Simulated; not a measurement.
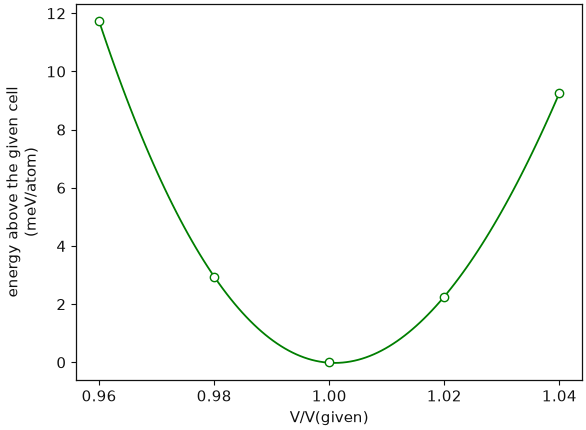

The figure shows the energy above the given cell against V/V(given) for LaN, space group Pm-3m (No. 221) (cell built by us, not taken from a database).

The given structure:
```
La N
1.0
     3.12259    0.00000    0.00000
     0.00000    3.12259    0.00000
     0.00000    0.00000    3.12259
La N
1 1
Direct
  0.00000 0.00000 0.00000
  0.50000 0.50000 0.50000
```

How it was computed, with an electronic-structure code: plane-wave density functional theory, PAW datasets, Gaussian smearing 0.05 eV: equation of state, the given cell scaled in volume with shape and atoms relaxed at each volume (as far as symmetry leaves them free); third-order Birch-Murnaghan fit. Level: PBEsol, no spin polarisation.

- PAW set: soft_2
- wave cutoff: 420 eV
- k mesh: 10×10×10
- symmetry use: detected

V(given) is 15.22 Å³/atom.

This calculation gives: equilibrium volume 15.24 Å³/atom and bulk modulus 137 GPa.

Now N is replaced by Se on all its sites, which gives LaSe in the same structure. The second calculation uses k mesh 8×8×8. What happens?

The equilibrium volume rises from 15.24 to 24.32 Å³/atom (+60 %) and the bulk modulus falls from 137 to 78 GPa (−43 %).

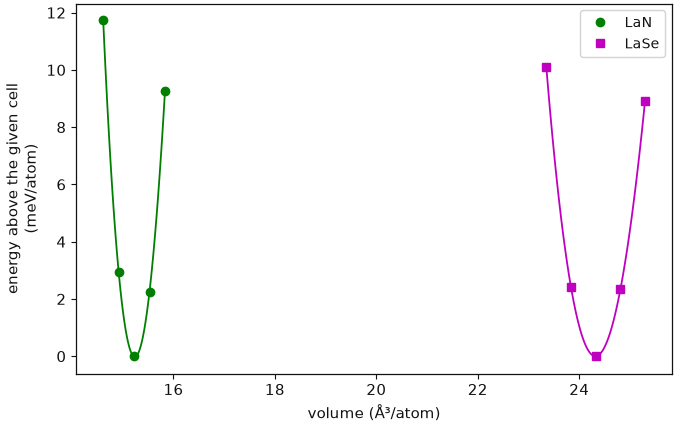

The two results together.

For LaN, limits of the calculation: a displaced or strained cell of this compound lies below its relaxed cell.

V0 and the bulk modulus come from third-order Birch–Murnaghan fits.

Time and hardware: 10 of the runs behind this (PBEsol single point; inputs of 2 atoms) took 1.1 to 3.3 s of wall time each (median 1.3 s), on 4 threads (processor not recorded). The program was a development build.
